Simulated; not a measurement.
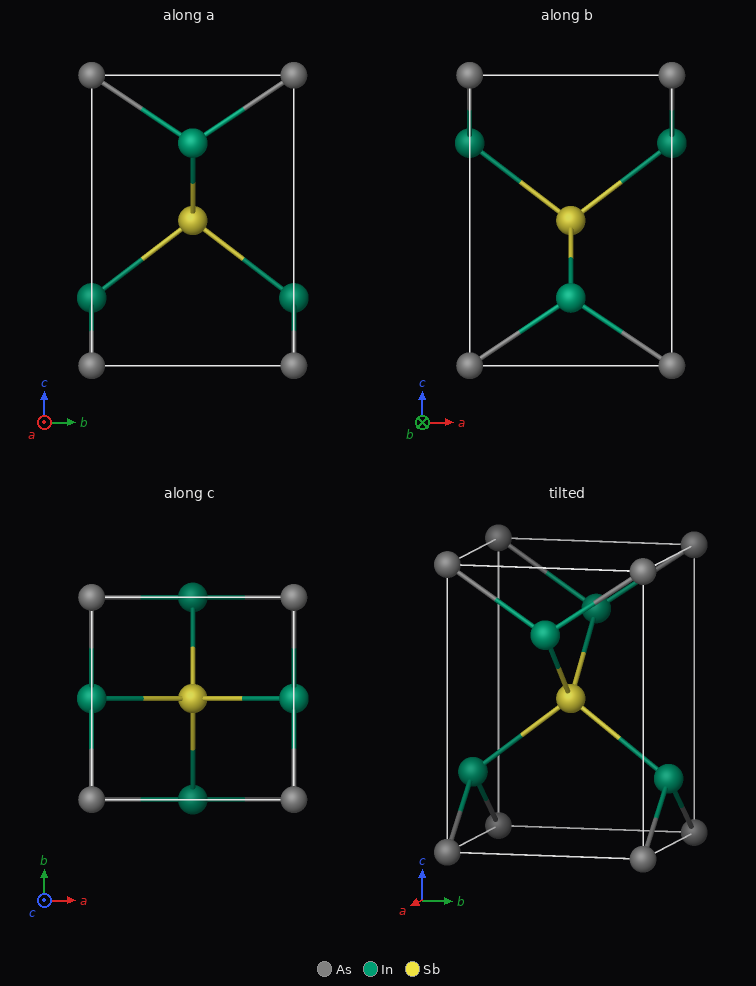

A ball-and-stick rendering, viewed along the a axis, along the b axis, along the c axis and slightly off an axis. The outline marks the conventional unit cell.

Lattice parameters: a = 4.482 Å, b = 4.482 Å, c = 6.436 Å, α = 90.00°, β = 90.00°, γ = 90.00°.

Question: Put the structure into a table of Wyckoff sites, with free fractional coordinates to two decimals.

Answer: Space group P-4m2 (No. 115).
```tsv
atom	site	x	y	z
As	1a	0.00	0.00	0.00
In	2g	0.00	0.50	0.77
Sb	1c	0.50	0.50	0.50
```

The cell started as a structure type filled with these elements by a generator (whether the compound takes this form wasn't checked). The cell was then strained or its atoms displaced on purpose. A calculation with the program used it as input.

Time and hardware: the r2SCAN single point behind this (4 atoms in its input) took 7.9 s of wall time on 4 threads (processor not recorded). The program was a development build.
